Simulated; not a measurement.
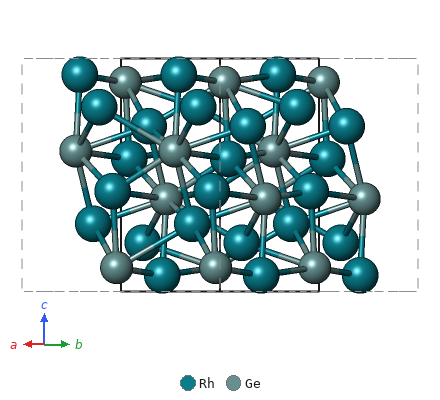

The structure, seen along [110]; the drawing may span several cells.

Given this structure, the end point of a relaxation (final pressure about 20 GPa) with the program, DFT, PAW plane waves, pbe; the starting structure was generated, so it need not be a known form of this composition, written in its standard cell:

```xyz
12
Lattice="5.3079 0.0000 0.0000 0.0000 3.9733 0.0000 0.0000 0.0000 7.4881" Properties=species:S:1:pos:R:3 pbc="T T T"
Rh    0.8822    0.9933    4.2654
Rh    1.7718    2.9800    0.5213
Rh    3.5361    0.9933    6.9667
Rh    4.4258    2.9800    3.2227
Rh    0.1595    0.9933    1.5665
Rh    2.4945    2.9800    5.3106
Rh    2.8134    0.9933    2.1775
Rh    5.1485    2.9800    5.9215
Ge    3.7484    0.9933    4.5136
Ge    4.2135    2.9800    0.7695
Ge    1.0944    0.9933    6.7186
Ge    1.5595    2.9800    2.9745
```

### What does the kinematic electron diffraction pattern along [110] look like at 200 kV (B = 0.5 Å²)?

The spots form a rectangular net whose two shortest vectors correspond to d = 7.49 Å and 3.18 Å, 90.0° apart. They are 0 0 1 (itself extinct) and -1 1 0 (itself extinct). The pattern has symmetry 2mm. A glide plane extinguishes reflections such as 1 -1 0, 3 -3 0; a screw axis and a glide plane both extinguish reflections such as 0 0 1, 0 0 3, 0 0 5; reflections such as 0 0 2, 1 -1 -5, 1 -1 5 are allowed by the space group alone, but for these atoms absent or too weak to see.

Strongest reflections with d > 0.93 Å, one of each family (|F|² from tabulated Gaussian fits of the electron scattering factors, times a small damping for the curvature of the Ewald sphere):

```
   hkl  d (Å)  I (strongest = 100)
2 -2 3  1.341                  100
2 -2 2  1.464                   99
 0 0 6  1.248                   80
1 -1 2  2.424                   73
1 -1 6  1.162                   60
2 -2 4  1.212                   42
```

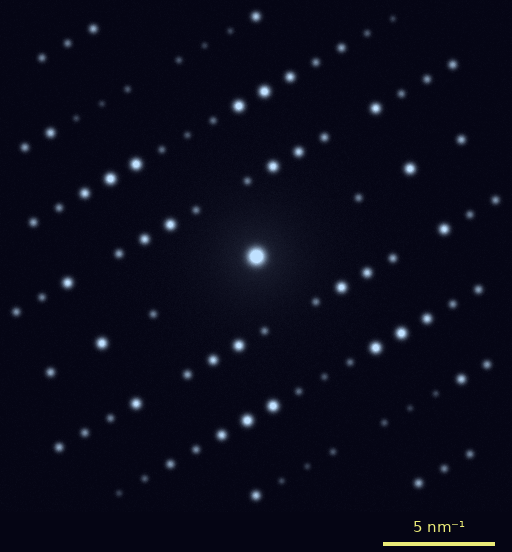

Calculated pattern, seen from the source side with [110] pointing towards the source.

The run behind this (12 atoms in its input) took 2.1 min on 2 threads of Intel Xeon 6975P-C (Granite Rapids). The command was `dft run input.yaml --threads 2 --pin off --max-ram 3584MiB --backend cpu --events-out ev --progress --plain --runs-dir out`. The host was shared, and the program was a development build.
